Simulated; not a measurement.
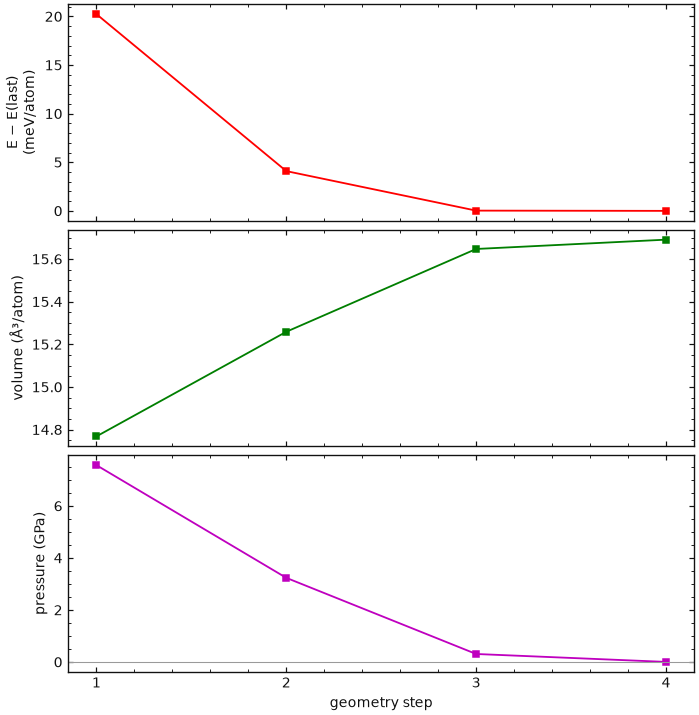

History of a geometry optimisation. Atoms and cell relax. A closing SCF on a freshly chosen basis isn't drawn.

Ni (Fd-3m, 2 atoms in the cell); DFT, PBEsol, plane waves (420 eV) with PAW, scalar-relativistic; 11×11×11 k-mesh, Fermi–Dirac smearing of 0.05 eV, collinear spins.

Q: How did it end, and what did it gain?

A: The optimisation met its thresholds at geometry 4, counting the start as the first. The energy fell by about 20 meV/atom from the first step to the last. All forces vanish by symmetry, so only the cell moves.

Q: What happens to the cell?

A: The volume grows from 14.77 to 15.69 Å³ per atom (+6.2 %), as the pressure goes from 7.6 GPa to about 0 GPa. The start was compressed.

Run time: the PBEsol relaxation behind this (2 atoms in its input) took 11 s (wall time) on 2 threads (processor not recorded). The program was a development build.
